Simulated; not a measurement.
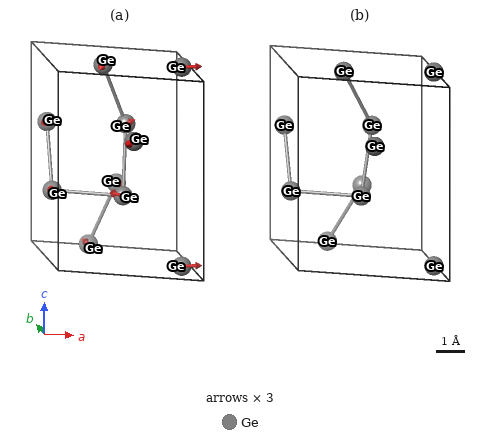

The structure of crystalline Ge (a generated structure, set up in P3_112) (coarse preliminary run) before (left) and after (right) a relaxation, at one scale. The red arrows give the displacements (the part carried along by the change of the cell is left out), magnified 3 times.

Style: ball-and-stick. Shown: the cell of the calculation, slightly off an axis.

Theory: DFT PBE, scalar-relativistic, plane waves, PAW. Settings: plane-wave cutoff 420 eV; k-point mesh 6 × 6 × 4; occupations gaussian; smearing width 0.1 eV; no spin polarisation; cell and atoms relaxed; force threshold 0.04 eV/Å; at most 70 steps.

> Describe what moved and what it gained.

Over 4 accepted moves (6 points after the start) the energy falls by 30.6 meV per atom. Largest force component: 0.28 eV/Å at the start, 0.018 eV/Å at the end. The pressure goes from 0.69 to 0.02 GPa. The line search rejected the trial step at point 2 of the run, counted from 0. The SCF was repeated once at an unchanged geometry on a basis and grid sized afresh for the cell, which shifted the energy by 0.3 meV per atom at most. The largest moves relative to the cell, 0.26 Å, are those of Ge atoms. The drawn cell changes as follows: a = b 5.636 → 5.873 Å (+4.2 %), c 7.404 → 7.207 Å (−2.7 %); the volume changes by +5.7 %. Some distances before and after: Ge–Ge 2.582 → 2.487 Å, Ge–Ge 2.677 → 2.602 Å, Ge–Ge 2.633 → 2.608 Å, Ge–Ge 2.579 → 2.562 Å. Bond angles that change, for instance: Ge–Ge–Ge 158.8° → 171.6°, Ge–Ge–Ge 69.7° → 81.7°, Ge–Ge–Ge 141.9° → 133.3°. The space group stays P3_112 (No. 151).

The PBE cell relaxation behind this (9 atoms in its input) took 1.9 min of wall time on one thread of Intel Xeon 6975P-C (Granite Rapids), with a peak memory of 0.69 GiB. The command was `dft run input.yaml --threads 1 --pin off --max-ram 2560MiB --backend cpu --events-out ev --progress --plain --runs-dir out`. The host was shared with other jobs. The program was a development build.
